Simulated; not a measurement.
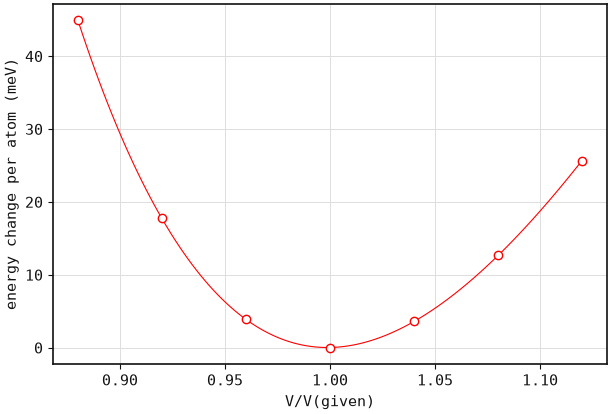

The plot gives the computed energy change per atom against V/V(given).

Computed with an electronic-structure code: plane-wave DFT, scalar-relativistic PAW made under PBE with cores redone for the functional, no dispersion; the given relaxed cell is scaled uniformly, energy at zero smearing counts from the unscaled cell, pressure at the given Fermi-Dirac smearing is positive in compression. Level: RPBE, no spin polarisation.

### For which of these solids was it computed?
A. Cd, P6_3/mmc (No. 194), 24.4 Å³/atom
B. Cs, P6/mmm (No. 191), 131.9 Å³/atom
C. B, P6/mmm (No. 191), 6.8 Å³/atom

A, Cd: energy change per atom from 0.00 meV to 44.90 meV, V0 24.32 Å³/atom, B0 30.6 GPa. The others give: B, energy change per atom from 0.00 meV to 81.85 meV, V0 6.798 Å³/atom, B0 219 GPa; Cs, energy change per atom from 0.00 meV to 12.46 meV, V0 132.4 Å³/atom, B0 1.62 GPa.

Time and hardware: 21 timed runs behind this (RPBE equation of state) needed 0.78 to 5.6 s of wall time each (median 2.8 s), on 2 threads of Intel Xeon 6975P-C (Granite Rapids) or Intel Xeon Platinum 8375C (Ice Lake). Shared hosts; development build.
